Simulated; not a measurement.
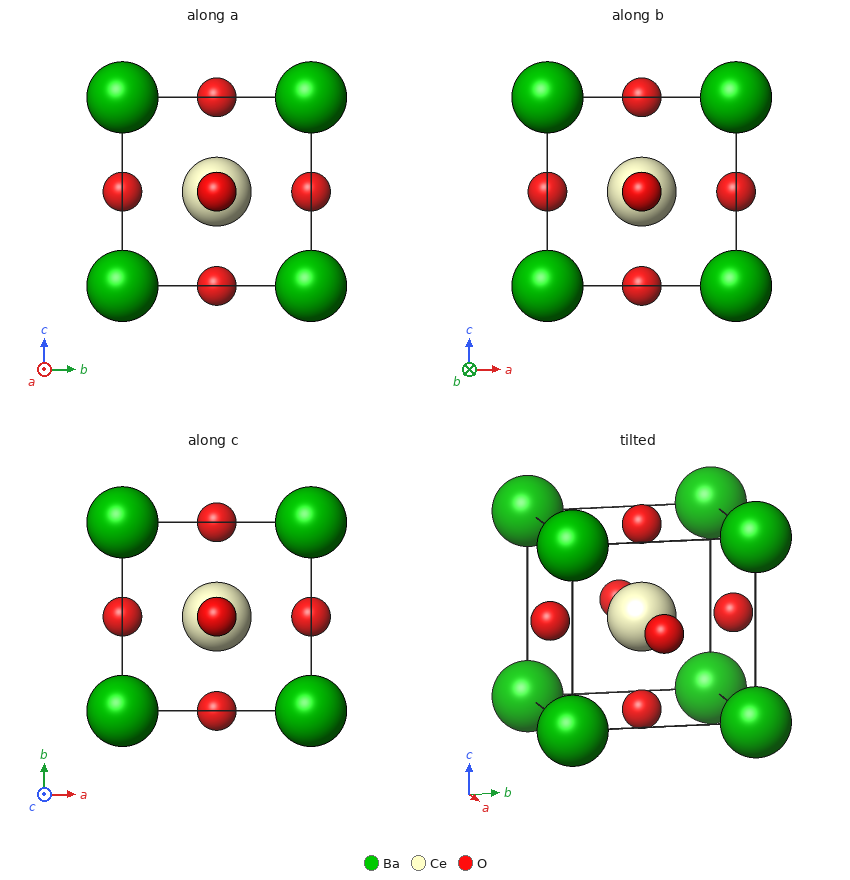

We look at a spheres-only model of the crystal along the a axis, along the b axis, along the c axis and slightly off an axis. The conventional unit cell is outlined; an atom on or near a face, edge or corner is repeated at each equivalent position.

Lattice parameters: a = 4.421 Å, b = 4.421 Å, c = 4.421 Å, α = 90.00°, β = 90.00°, γ = 90.00°. Put a along x and b in the xy plane.

> Put the structure into a POSCAR file.

```
Ba Ce O
1.0
     4.421    0.000    0.000
     0.000    4.421    0.000
     0.000    0.000    4.421
Ba Ce O
1 1 3
Direct
  0.0000 0.0000 0.0000
  0.5000 0.5000 0.5000
  0.0000 0.5000 0.5000
  0.5000 0.5000 0.0000
  0.5000 0.0000 0.5000
```

The initial geometry was a structure type filled with these elements by a generator (whether the compound takes this form wasn't checked). This is the structure after a relaxation with DFT PBEsol+U, scalar-relativistic, plane waves, PAW.

Cost: the PBEsol+U cell relaxation behind this (5 atoms in its input) needed 6.5 s on 8 threads of Arm Neoverse V2, with a peak memory of 0.56 GiB. The host was shared with other jobs. The program was a development build.
